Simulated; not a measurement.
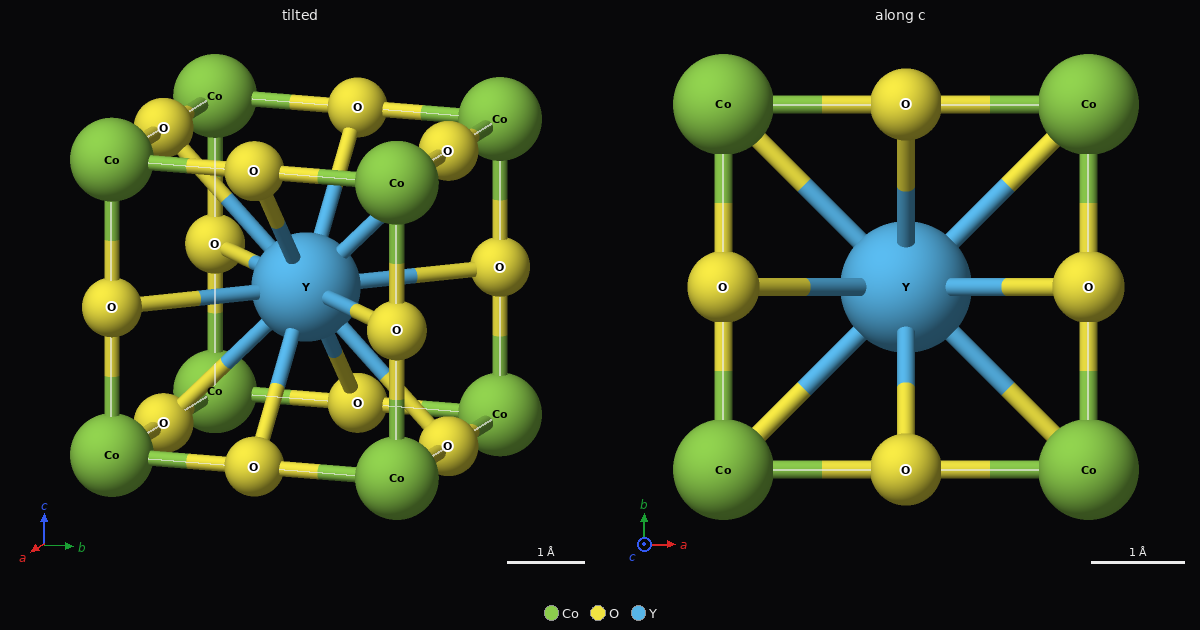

The figure gives a ball-and-stick picture of the atoms, viewed slightly off an axis and along the c axis. Thin lines show the conventional unit cell, with boundary atoms drawn in all their periodic places. Cell: a = 3.96 Å, b = 3.96 Å, c = 3.96 Å, α = 90.00°, β = 90.00°, γ = 90.00°.

Where the cell comes from: a generated cell, made by putting these elements into a known structure type (the compound may or may not exist in this form). No relaxation was applied. It was the input of a calculation with the program.

Notes on the structure:

The structure is one of YCoO3. The structure has Pm-3m (No. 221) symmetry and a primitive cubic lattice. This arrangement goes by the name cubic perovskite. Atoms per cell: 5 (1 Y, 1 Co, 3 O). Co bonds to six O in an octahedral arrangement at about 2.0 Å. O bonds to four Y and two Co in a distorted octahedral arrangement (about 2.8 Å to Y, 2.0 Å to Co). Each Y has twelve O in a cuboctahedral arrangement at about 2.8 Å. The bonds build a three-dimensional framework.

Level of theory: DFT, PAW plane waves, LDA. Settings were E_cut = 420 eV, k-points about 0.27 Å⁻¹ apart, Fermi-Dirac smearing of 0.1 eV, collinear spins.

Which atoms carry magnetic moments in this run, and how do they order?

The state reached is ferromagnetic. Sizes: Co 1.6 μB; net moment 3.8 μB in the run's cell of 10 atoms.

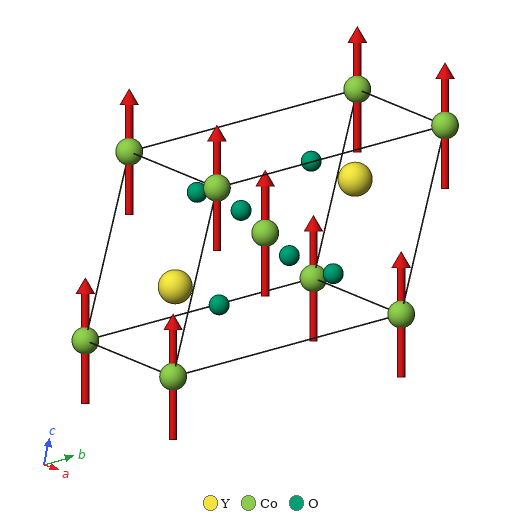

Site moments above 0.25 μB as arrows, small induced ones on non-metal atoms left out (red along the largest or up, blue against, purple across). The run's cell of 10 atoms is drawn, so axes and origin can differ from the first picture.

Metal or not?

A metal: bands cross the Fermi level.

List the Bader charges.

Y +2.19 e; Co +1.36 e; O -1.18 e.

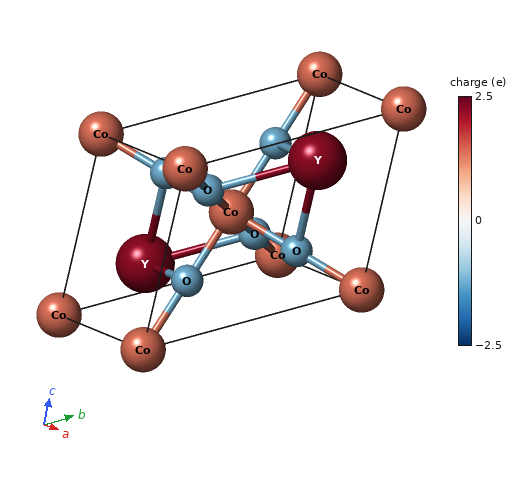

The atoms coloured by those charges. The run's cell of 10 atoms is drawn, so axes and origin can differ from the first picture.

Is this an equilibrium geometry for the method given?

No. All forces vanish to within 0.01 eV/Å. The pressure is -32.7 GPa, so the cell would contract.

Time and hardware: the run behind this (10 atoms in its input) needed 47 s (wall time) on 2 threads (processor not recorded). The program was a development build.
